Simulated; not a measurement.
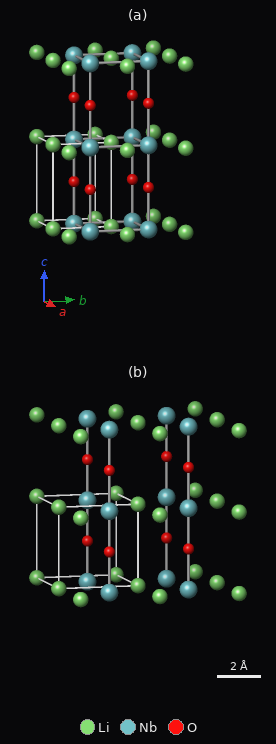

The structure of a crystal of LiNbO (a generated structure, set up in P4/mmm) (coarse preliminary run) before (top) and after (bottom) a relaxation, at one scale.

Style: ball-and-stick. Shown: the cell of the calculation, repeated 2 × 2 × 2 with one cell outlined, slightly off an axis.

Level of theory: DFT PBE, scalar-relativistic, plane waves, PAW.

Input
```yaml
crystal:
  lattice:
    - [2.85006055, 0.0, 0.0]
    - [0.0, 2.85006055, 0.0]
    - [0.0, 0.0, 4.00347872]
  atoms:
    - { symbol: Li, position: [0.0, 0.0, 0.0] }
    - { symbol: Nb, position: [0.5, 0.5, 0.0] }
    - { symbol: O, position: [0.5, 0.5, 0.5] }
basis:
  ecutwfc: 420
kpoints:
  mp_grid: { grid: [6, 6, 4] }
hamiltonian:
  xc: pbe
scf:
  occupations: { method: gaussian, width: 0.1 }
  lower_state_search: "off"
output:
  forces: true
  stress: true
  eigenvalues: true
relax:
  adjacent_minimum: "off"
  f_tol: 0.04
  max_steps: 70
  cell: { stress_tol: 0.4 }
```

Launched with:
```bash
dft run input.yaml --threads 1 --pin off --max-ram 2560MiB --backend cpu --events-out ev --progress --plain --runs-dir out
```

Q: Describe what moved and what it gained.

A: The energy falls by 1388 meV per atom in 10 accepted moves (13 points after the start). All forces vanish by symmetry, so only the cell relaxes. Pressure: 48.77 GPa at the start and 0.22 GPa at the end. At 3 points the geometry stayed and the basis and grid were re-selected for the new cell (energy shift of 138 meV per atom at most each time). The atoms keep their places relative to the cell (all moves are under 0.005 Å). The volume changes by +78.7 %, with a = b 2.850 → 3.872 Å (+35.9 %), c 4.003 → 3.875 Å (−3.2 %). Near-neighbour distances that change, for instance: Nb2–Nb2 2.850 → 3.872 Å, Li1–Nb2 2.015 → 2.738 Å, Nb2–O3 2.002 → 1.938 Å. The space group stays P4/mmm (No. 123).

Limits of the set-up: the k-point mesh may be coarse for a cell with partly filled bands; without a dispersion correction the spacing of layers or molecules that only dispersion holds together is unreliable.

The PBE cell relaxation behind this (3 atoms in its input) took 52 s on one thread of Intel Xeon Platinum 8259CL (Skylake/Cascade Lake), with a peak memory of 0.4 GiB. The host was shared, and the program was a development build.
